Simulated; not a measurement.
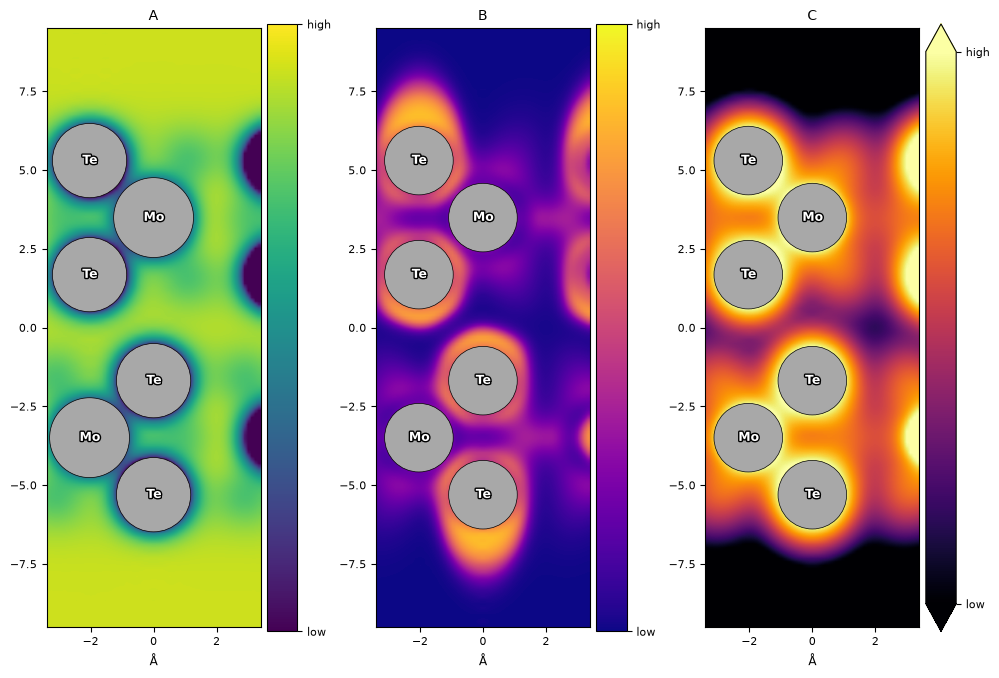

Te$_{2}$Mo: 3 fields on the (110) plane of the calculation cell, a cut from vacuum to vacuum, with unlabelled colour scales. Grey discs cover the atomic cores.

Method: DFT LDA, spin-orbit coupling, plane waves, PAW.

**Which field does each panel show? The fields are: electron localisation function, electrostatic potential energy of an electron and valence pseudo-density.**

Panel A: electrostatic potential energy of an electron (low next to the atoms, rising into the space between them). Panel B: electron localisation function. Panel C: valence pseudo-density. From the grid: Te–Mo (2.72 Å): ρ is about 0.45 e/Å³ halfway; the ELF is about 0.55 at the midpoint.

Cost: the LDA single point with spin-orbit coupling behind this needed 49 s of wall time on 4 threads of Intel Xeon 6975P-C (Granite Rapids). Shared host; development build.
